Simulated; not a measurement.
# Nudged elastic band, with input and output: Th6H (part 2 of 2)

The same run, continued: Th6H (slab, 14 atoms in the cell); DFT LDA, scalar-relativistic, plane waves, PAW, no spin polarisation; cutoff 420 eV, 4×4×1 k-mesh, Gaussian smearing of 0.1 eV. The input holds or restrains some coordinates. It belongs to a series of runs on one base structure; here: band between the two ends.

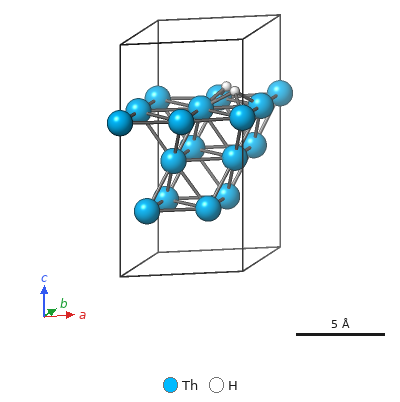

Figure 1. The starting structure (ball-and-stick view of the cell of the calculation, with the vacuum cut short, seen slightly off an axis).

**Output, continued**
```
  k-point 1: bands = ["-34.6599", "-34.6319", "-34.5543", "-34.5483", "-34.5201", "-34.5168", "-34.4392", "-34.3993", "-34.0684", "-33.9895", "-33.9727", "-33.9654", "-13.4888", "-13.4586", "-13.4376", "-13.4075", "-13.2458", "-13.2268", "-13.2114", "-13.1977", "-13.1670", "-13.0836", "-12.7187", "-12.5883", "-12.5443", "-12.5147", "-12.2529", "-12.2395", "-12.1892", "-12.1845", "-12.0681", "-11.9886", "-11.9669", "-11.9438", "-11.9283", "-11.9115", "-11.8784", "-11.7127", "-11.6171", "-11.5477", "-11.5382", "-11.4668", "-11.4526", "-11.4348", "-11.3407", "-11.3194", "-11.2481", "-11.1152", "0.4100", "1.1949", "1.8631", "2.5479", "2.6732", "2.7688", "2.7950", "2.8760", "3.0755", "3.1921", "3.2875", "3.4129", "3.5220", "3.5526", "3.6069", "3.8544", "4.1199", "4.4484", "4.4626", "4.6826", "4.8261", "5.0311", "5.1437", "5.2791", "5.3122", "5.3378", "5.3847", "5.7431", "5.8309", "5.9770", "6.0108", "6.0894", "6.1059", "6.1203", "6.2050", "6.2506", "6.3667", "6.4128", "6.4244", "6.4357"]
  k-point 2: bands = ["-34.6122", "-34.6054", "-34.5939", "-34.5751", "-34.5228", "-34.5171", "-34.4349", "-34.4107", "-34.0306", "-34.0263", "-33.9728", "-33.9663", "-13.3211", "-13.2816", "-13.2740", "-13.2561", "-13.1338", "-13.1274", "-13.0170", "-12.9521", "-12.8773", "-12.8660", "-12.7849", "-12.7483", "-12.6154", "-12.5202", "-12.5172", "-12.4719", "-12.3850", "-12.3761", "-12.3589", "-12.3113", "-11.9035", "-11.8945", "-11.8496", "-11.8428", "-11.7924", "-11.7802", "-11.7569", "-11.7346", "-11.7227", "-11.7063", "-11.4346", "-11.4192", "-11.3077", "-11.2993", "-11.2278", "-11.2258", "0.7600", "1.5292", "2.6602", "2.7353", "2.9906", "3.0504", "3.4915", "3.5221", "3.5338", "3.5581", "3.5888", "3.7842", "3.9212", "4.0015", "4.2034", "4.2484", "4.3197", "4.4533", "4.6794", "4.7669", "4.8180", "4.8420", "5.0185", "5.0448", "5.0875", "5.1728", "5.2700", "5.3186", "5.3683", "5.3943", "5.5145", "5.6586", "5.7595", "5.7835", "5.8182", "5.8882", "5.9585", "6.0017", "6.1471", "6.1631"]
  k-point 9: bands = ["-34.6162", "-34.6031", "-34.5932", "-34.5722", "-34.5294", "-34.5120", "-34.4362", "-34.4098", "-34.0342", "-34.0220", "-33.9744", "-33.9655", "-13.3221", "-13.2906", "-13.2764", "-13.2533", "-13.1400", "-13.1273", "-13.0165", "-12.9607", "-12.8761", "-12.8624", "-12.7699", "-12.7527", "-12.6379", "-12.5257", "-12.5076", "-12.4264", "-12.3791", "-12.3734", "-12.3509", "-12.3235", "-11.9139", "-11.8949", "-11.8500", "-11.8405", "-11.8028", "-11.7808", "-11.7627", "-11.7396", "-11.7252", "-11.6913", "-11.4389", "-11.4161", "-11.3075", "-11.2983", "-11.2393", "-11.2188", "0.7609", "1.4825", "2.6711", "2.7454", "2.9961", "3.0533", "3.4605", "3.4899", "3.5350", "3.5547", "3.6532", "3.8089", "3.9556", "4.0176", "4.2006", "4.2283", "4.3250", "4.4885", "4.6608", "4.7242", "4.8324", "4.8415", "4.9397", "5.0538", "5.0958", "5.2405", "5.2752", "5.2960", "5.3265", "5.4055", "5.5847", "5.6840", "5.7405", "5.7889", "5.8217", "5.8538", "5.9259", "6.0342", "6.1399", "6.1643"]
this run last wrote the band of iteration 7 to [file]
--- NEB band (7 images, 7 band iterations, 298 SCF iterations) ---
  forward barrier  = 0.230539 eV
  backward barrier = 0.412312 eV
  lagrangian_above_aufbau_ev (what the smearing adds, to first order; not taken off the barriers): saddle image -0.066996 eV, end points -0.076487 and -0.072555 eV
  climbing image's point = of an order that was not read
  energies are F+E_penalty+E_count in eV, relative to image 0
  image     s (Å)  Δ vs image 0  max|band force component| (eV/Å)
      0    0.0000      0.000000                                 —
      1    0.3351      0.040876                          1.302e-2
      2    0.6701      0.168950                          1.385e-2
  *   3    1.0051      0.230539                          7.678e-3
      4    1.4384      0.130711                          6.392e-3
      5    1.8717     -0.097621                          1.361e-2
      6    2.3049     -0.181773                                 —
  climbing-image geometry (image 3):
  cell:  # Å, volume = 843.2670 Å³
    - [7.184205, 0.0, 0.0]
    - [3.592102, 6.221704, 0.0]
    - [0.0, 0.0, 18.865879]
  atoms:
    - { symbol: Th, position: [0.16666668999999995, 0.166666685, 0.053005725] }
    - { symbol: Th, position: [0.666666685, 0.166666685, 0.053005725] }
    - { symbol: Th, position: [0.16666670499999997, 0.66666668, 0.053005725] }
    - { symbol: Th, position: [0.6666667, 0.66666668, 0.053005725] }
    - { symbol: Th, position: [-0.16668290016760529, 0.33258893283739493, 0.19518966140840124] }
    - { symbol: Th, position: [0.3344413102890506, 0.33462418945526395, 0.19412496708641935] }
    - { symbol: Th, position: [-0.16534285743965776, 0.8344292710411558, 0.1962494418842627] }
    - { symbol: Th, position: [0.330863670553334, 0.8330270653947077, 0.19573986784945757] }
    - { symbol: Th, position: [-0.004567166533333154, 0.008771808326316785, 0.34189934218635487] }
    - { symbol: Th, position: [0.4952758782999608, 0.0026442722428237993, 0.33791109633819405] }
    - { symbol: Th, position: [-0.007668089332627109, 0.49867713820940945, 0.3412477781679461] }
    - { symbol: Th, position: [0.5042710388049683, 0.4993397757187724, 0.3417199873396623] }
    - { symbol: H, position: [0.8310005798303925, 0.3346866794102763, 0.40206521443107907] }
    - { symbol: H, position: [0.5221591785309923, 0.7444103906153448, 0.411769692136822] }
```

**The last band as extended XYZ (Å, eV, eV/Å)**
```
14
Lattice="7.1842 0.0000 0.0000 3.5921 6.2217 0.0000 0.0000 0.0000 18.8659" Properties=species:S:1:pos:R:3:forces:R:3 image=0 energy=-154493.53748
Th    1.7961    1.0370    1.0000    0.0390  -0.0212  -0.0145
Th    5.3882    1.0370    1.0000   -0.0510  -0.0219  -0.0124
Th    3.5921    4.1478    1.0000   -0.0057  -0.0039   0.0561
Th    7.1842    4.1478    1.0000   -0.0063   0.0570  -0.0024
Th   -0.0074    2.0673    3.6838    0.0004  -0.0053  -0.0001
Th    3.5843    2.0841    3.6503    0.0001  -0.0011  -0.0009
Th    1.7968    5.1775    3.7011    0.0057   0.0019  -0.0007
Th    5.3701    5.1771    3.7018   -0.0020   0.0031  -0.0037
Th   -0.0149    0.0325    6.4437    0.0040   0.0052   0.0048
Th    3.5763    0.0321    6.3543    0.0047   0.0080  -0.0090
Th    1.7464    3.0708    6.4437   -0.0170  -0.0045   0.0009
Th    5.4079    3.0697    6.4426    0.0228  -0.0003   0.0007
H     7.1678    2.0369    7.5899    0.0047  -0.0007  -0.0143
H     7.1688    4.2316    7.4142    0.0006  -0.0164  -0.0050
14
Lattice="7.1842 0.0000 0.0000 3.5921 6.2217 0.0000 0.0000 0.0000 18.8659" Properties=species:S:1:pos:R:3:forces:R:3 image=1 energy=-154493.49660
Th    1.7961    1.0370    1.0000    0.0255  -0.0004  -0.0056
Th    5.3882    1.0370    1.0000   -0.0651  -0.0073   0.0418
Th    3.5921    4.1478    1.0000   -0.0250  -0.0123   0.0705
Th    7.1842    4.1478    1.0000   -0.0104   0.0728  -0.0146
Th   -0.0190    2.0810    3.6872   -0.0065   0.0127   0.0021
Th    3.5652    2.0986    3.6589   -0.0234   0.0112   0.0128
Th    1.7846    5.1995    3.7053   -0.0184   0.0057   0.0091
Th    5.3542    5.1887    3.6969   -0.0010   0.0045   0.0124
Th   -0.0398    0.0750    6.4453   -0.0269   0.0052   0.0000
Th    3.5156    0.0751    6.3636   -0.0257   0.0132  -0.0100
Th    1.6555    3.1545    6.4789   -0.0164   0.0140   0.0007
Th    5.3517    3.1063    6.4446   -0.0252   0.0064  -0.0043
H     7.1115    2.0803    7.5938   -0.0244  -0.0050   0.0060
H     6.9581    4.3451    7.5514    0.2432  -0.1207  -0.1212
14
Lattice="7.1842 0.0000 0.0000 3.5921 6.2217 0.0000 0.0000 0.0000 18.8659" Properties=species:S:1:pos:R:3:forces:R:3 image=2 energy=-154493.36853
Th    1.7961    1.0370    1.0000    0.0369   0.0022  -0.0056
Th    5.3882    1.0370    1.0000   -0.0432  -0.0200   0.0226
Th    3.5921    4.1478    1.0000   -0.0248  -0.0223   0.0651
Th    7.1842    4.1478    1.0000   -0.0184   0.0749  -0.0329
Th   -0.0111    2.0759    3.6850    0.0014   0.0120   0.0023
Th    3.5843    2.0917    3.6591   -0.0197   0.0087   0.0104
Th    1.7975    5.1979    3.7042   -0.0157   0.0005   0.0130
Th    5.3617    5.1863    3.6943    0.0033   0.0014   0.0082
Th   -0.0225    0.0694    6.4449   -0.0258   0.0158  -0.0033
Th    3.5346    0.0562    6.3677   -0.0384   0.0359  -0.0193
Th    1.6843    3.1412    6.4665   -0.0615   0.0444   0.0300
Th    5.3774    3.1073    6.4441   -0.0433   0.0012  -0.0086
H     7.1389    2.0831    7.5902   -0.0306  -0.0008   0.0024
H     6.6952    4.4873    7.6872    0.2798  -0.1538  -0.0846
14
Lattice="7.1842 0.0000 0.0000 3.5921 6.2217 0.0000 0.0000 0.0000 18.8659" Properties=species:S:1:pos:R:3:forces:R:3 image=3 energy=-154493.30694
Th    1.7961    1.0370    1.0000    0.0538   0.0045  -0.0155
Th    5.3882    1.0370    1.0000   -0.0175  -0.0300  -0.0044
Th    3.5921    4.1478    1.0000   -0.0214  -0.0320   0.0562
Th    7.1842    4.1478    1.0000   -0.0218   0.0616  -0.0396
Th   -0.0028    2.0693    3.6824   -0.0001  -0.0043  -0.0018
Th    3.6047    2.0819    3.6623    0.0012  -0.0006  -0.0020
Th    1.8095    5.1916    3.7024    0.0052   0.0023   0.0029
Th    5.3693    5.1828    3.6928    0.0025   0.0077   0.0076
Th   -0.0013    0.0546    6.4502   -0.0020  -0.0036  -0.0010
Th    3.5677    0.0165    6.3750   -0.0019  -0.0061  -0.0005
Th    1.7362    3.1026    6.4379   -0.0002  -0.0010   0.0006
Th    5.4165    3.1067    6.4468   -0.0008  -0.0028  -0.0039
H     7.1723    2.0823    7.5853    0.0021   0.0030  -0.0006
H     6.4253    4.6315    7.7684    0.0008   0.0014   0.0020
14
Lattice="7.1842 0.0000 0.0000 3.5921 6.2217 0.0000 0.0000 0.0000 18.8659" Properties=species:S:1:pos:R:3:forces:R:3 image=4 energy=-154493.40677
Th    1.7961    1.0370    1.0000    0.0668   0.0063  -0.0297
Th    5.3882    1.0370    1.0000   -0.0016  -0.0320  -0.0083
Th    3.5921    4.1478    1.0000   -0.0250  -0.0316   0.0227
Th    7.1842    4.1478    1.0000    0.0100   0.0309  -0.0090
Th    0.0072    2.0586    3.6824    0.0101  -0.0138  -0.0013
Th    3.6196    2.0758    3.6732    0.0165  -0.0083   0.0097
Th    1.8297    5.1896    3.6996    0.0259  -0.0044   0.0006
Th    5.3848    5.1766    3.6909    0.0210  -0.0016   0.0045
Th    0.0666    0.0184    6.4762    0.0688  -0.0393   0.0274
Th    3.6131   -0.0305    6.3858    0.0457  -0.0534   0.0109
Th    1.7767    3.0741    6.4111    0.0371  -0.0289  -0.0286
Th    5.4610    3.0918    6.4532    0.0474  -0.0161   0.0055
H     7.2132    2.0711    7.5856    0.0401  -0.0065   0.0000
H     6.0654    4.8283    7.7646   -0.3628   0.1987  -0.0047
14
Lattice="7.1842 0.0000 0.0000 3.5921 6.2217 0.0000 0.0000 0.0000 18.8659" Properties=species:S:1:pos:R:3:forces:R:3 image=5 energy=-154493.63510
Th    1.7961    1.0370    1.0000    0.0721  -0.0004  -0.0231
Th    5.3882    1.0370    1.0000   -0.0032  -0.0363   0.0090
Th    3.5921    4.1478    1.0000   -0.0214  -0.0239   0.0132
Th    7.1842    4.1478    1.0000    0.0601   0.0062   0.0159
Th    0.0199    2.0487    3.6864    0.0117  -0.0126   0.0045
Th    3.6313    2.0703    3.6883    0.0062  -0.0055   0.0183
Th    1.8499    5.1868    3.7041    0.0260  -0.0015   0.0121
Th    5.4069    5.1658    3.6882    0.0388  -0.0145  -0.0011
Th    0.1437   -0.0207    6.5079    0.0840  -0.0453   0.0344
Th    3.6399   -0.0602    6.3995    0.0288  -0.0371   0.0114
Th    1.8003    3.0599    6.4044    0.0272  -0.0163  -0.0085
Th    5.4907    3.0762    6.4648    0.0314  -0.0145   0.0083
H     7.2497    2.0537    7.5904    0.0425  -0.0192   0.0051
H     5.7108    5.0239    7.6754   -0.4041   0.2208  -0.0997
14
Lattice="7.1842 0.0000 0.0000 3.5921 6.2217 0.0000 0.0000 0.0000 18.8659" Properties=species:S:1:pos:R:3:forces:R:3 image=6 energy=-154493.71925
Th    1.7961    1.0370    1.0000    0.0379   0.0291  -0.0204
Th    5.3882    1.0370    1.0000   -0.0377  -0.0171   0.0200
Th    3.5921    4.1478    1.0000   -0.0404  -0.0171   0.0220
Th    7.1842    4.1478    1.0000    0.0407   0.0279  -0.0203
Th   -0.0093    2.0759    3.6828    0.0036  -0.0010  -0.0063
Th    3.6077    2.0896    3.7015   -0.0024   0.0047   0.0037
Th    1.8122    5.2026    3.7020    0.0039  -0.0058   0.0000
Th    5.3791    5.1859    3.6823   -0.0005  -0.0033  -0.0010
Th    0.0392    0.0331    6.4750   -0.0066  -0.0040   0.0005
Th    3.5391   -0.0196    6.4081    0.0048  -0.0021  -0.0015
Th    1.7425    3.0948    6.4068    0.0010  -0.0085   0.0050
Th    5.4239    3.1416    6.4747   -0.0006   0.0003   0.0007
H     7.1919    2.0905    7.5867   -0.0006  -0.0018  -0.0023
H     5.3966    5.1988    7.5867   -0.0030  -0.0014  -0.0003
```

The run was set up as follows.

**The input**
```yaml
crystal:
  lattice:
    - [7.184205, 0.0, 0.0]
    - [3.592102, 6.221704, 0.0]
    - [0.0, 0.0, 18.865879]
  atoms:
    - { symbol: Th, position: [0.1666667, 0.1666667, 0.0530057] }
    - { symbol: Th, position: [0.6666667, 0.1666667, 0.0530057] }
    - { symbol: Th, position: [0.1666667, 0.6666667, 0.0530057] }
    - { symbol: Th, position: [0.6666667, 0.6666667, 0.0530057] }
    - { symbol: Th, position: [-0.16716628, 0.33227204, 0.19526095] }
    - { symbol: Th, position: [0.33142779, 0.33497879, 0.19348737] }
    - { symbol: Th, position: [-0.16598041, 0.8321666, 0.19618175] }
    - { symbol: Th, position: [0.3314353, 0.83210764, 0.19621427] }
    - { symbol: Th, position: [-0.00468775, 0.00521736, 0.34155354] }
    - { symbol: Th, position: [0.49521993, 0.00515434, 0.33681514] }
    - { symbol: Th, position: [-0.00369314, 0.49356997, 0.34155195] }
    - { symbol: Th, position: [0.50606498, 0.49337981, 0.34149623] }
    - { symbol: H, position: [0.83402479, 0.32739056, 0.4023109] }
    - { symbol: H, position: [0.65779776, 0.68012753, 0.39299522] }
basis:
  ecutwfc: 420.0
kpoints:
  mp_grid: { grid: [4, 4, 1] }
hamiltonian:
  xc: lda
scf:
  occupations: { method: gaussian, width: 0.1 }
  lower_state_search: "off"
neb:
  images: 5
  f_tol: 0.03
  initial_path: idpp
  max_iterations: 20
  constraints: [{ sites: [0, 1, 2, 3] }]
  final_atoms:
    - { symbol: Th, position: [0.16666668, 0.16666667, 0.05300575] }
    - { symbol: Th, position: [0.66666667, 0.16666667, 0.05300575] }
    - { symbol: Th, position: [0.16666671, 0.66666666, 0.05300575] }
    - { symbol: Th, position: [0.6666667, 0.66666666, 0.05300575] }
    - { symbol: Th, position: [-0.16812045, 0.33365013, 0.1952105] }
    - { symbol: Th, position: [0.33424788, 0.33585548, 0.19620151] }
    - { symbol: Th, position: [-0.16585066, 0.83620087, 0.19622482] }
    - { symbol: Th, position: [0.33198096, 0.83352257, 0.19518056] }
    - { symbol: Th, position: [0.00279225, 0.00532378, 0.34321207] }
    - { symbol: Th, position: [0.49420216, -0.00315725, 0.33966744] }
    - { symbol: Th, position: [-0.0061607, 0.49742644, 0.33959885] }
    - { symbol: Th, position: [0.50249837, 0.50494452, 0.34319412] }
    - { symbol: H, position: [0.83307528, 0.33599845, 0.40214103] }
    - { symbol: H, position: [0.33337483, 0.8355979, 0.40213632] }
  order_check: false
```

Launched with:
```bash
dft run input.yaml --threads 4 --pin off --max-ram 10240MiB --backend cpu --events-out ev --progress --plain --runs-dir out
```

**Summary**

- outcome: converged under the restraints of the input
- highest image above the start: 0.231 eV
- highest image above the end: 0.412 eV
- electrons treated: 146
- hardware: 4 threads of Intel Xeon @ 2.50GHz (Skylake/Cascade Lake), 16 GiB of memory available, shared host
- wall time: 11 min (CPU time 39 min)
- peak memory: 3.6 GiB

**Remarks**

Spin–orbit coupling is left out, which matters for Th. The order of the saddle point was not checked.
